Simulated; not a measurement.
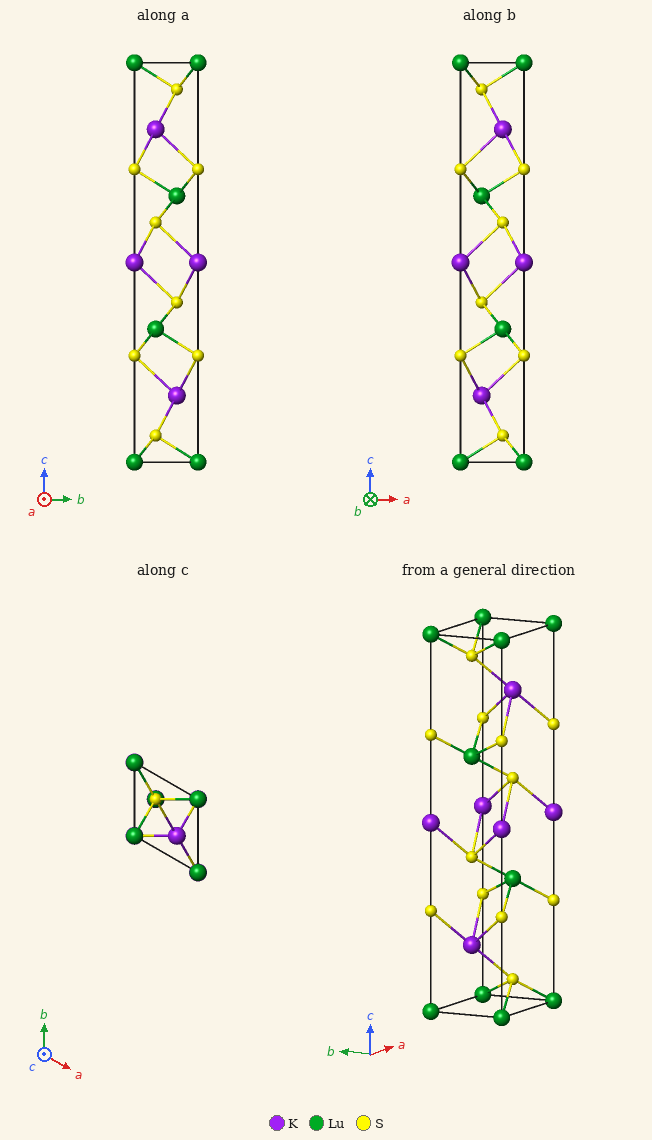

The crystal in a ball-and-stick representation, seen along the a axis, along the b axis, along the c axis and from a general direction. The parallelepiped is the conventional unit cell.

Sticks mark K–S up to 3.97 Å, Lu–S up to 3.41 Å (cut-off distances).

Determine the stoichiometry.

KLuS2. The cell holds 3 K, 3 Lu, 6 S, counting shared atoms by their share.

Name the space group.

R-3m (No. 166), with K on 3b, Lu on 3a and S on 6c.

Structure type?

Α-NaFeO₂ type.

What extended units do the bonds make?

With all bonds counted the structure is a three-dimensional framework. Leaving out the bonds to K, what remains is LuS2 layers parallel to (001).

The model was built from a structure type known for this compound. Earlier steps of the study, as a rule a relaxation of our own, may have changed the cell and positions, so they can lie some per cent off the listed ones. A calculation with the program used it as input.

Timing: the r2SCAN single point behind this (4 atoms in its input) took 17 s (wall time) on 4 threads of Intel Xeon Platinum 8259CL (Skylake/Cascade Lake), with a peak memory of 0.91 GiB. The host was shared, so the time is rough. The program was a development build.
